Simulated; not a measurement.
ZnO

```
Zn O
1.0
     3.40649    0.00000    0.00000
     0.00000   -5.60377    0.00000
     0.00000    0.00000   -5.21095
Zn O
4 4
Direct
  0.00000 0.66920 0.00536
  0.50000 0.16920 0.00536
  0.50000 0.83080 0.50536
  0.00000 0.33080 0.50536
  0.00000 0.67228 0.61964
  0.50000 0.17228 0.61964
  0.50000 0.82772 0.11964
  0.00000 0.32772 0.11964
```

Space group Cmc2₁; started from the wurtzite prototype, which need not be the ambient phase; changed on purpose from its base cell (uniaxial x strain +5.3%).

These are results of DFT, PBE, plane waves, PAW, not measurements.

### What will maps of the valence pseudo-density and electron localisation function show?

Zn–O (2.01 Å): ρ at the midpoint is about 0.56 e/Å³; the ELF peaks at about 0.85 in the valence shell of O, 0.6 Å from its nucleus, and is about 0.25 at the midpoint; no localised pair shows between them.

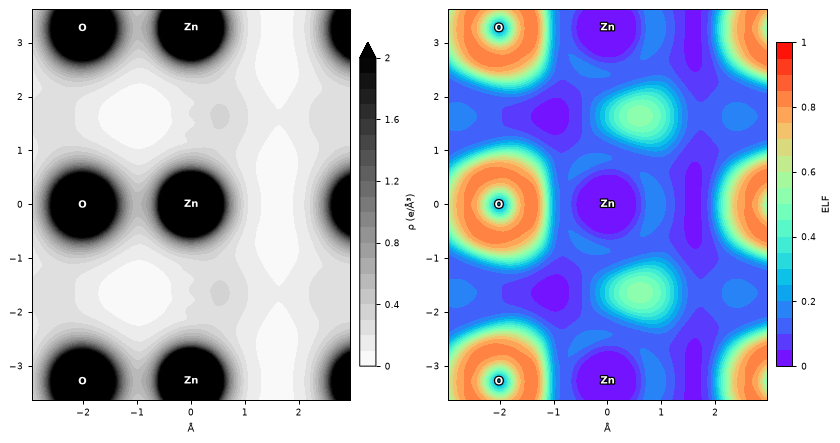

Computed valence pseudo-density and electron localisation function on the (11̄0) plane of the conventional cell, in this order. 

The PBE single point behind this (4 atoms in its input) took 6.2 s of wall time on 4 threads of Arm Neoverse V2, with a peak memory of 0.5 GiB. Launch command: `dft run input.yaml --threads 4 --pin off --max-ram 3686MiB --backend cpu --events-out ev --progress --plain --runs-dir out`. The host was shared, and the program was a development build.
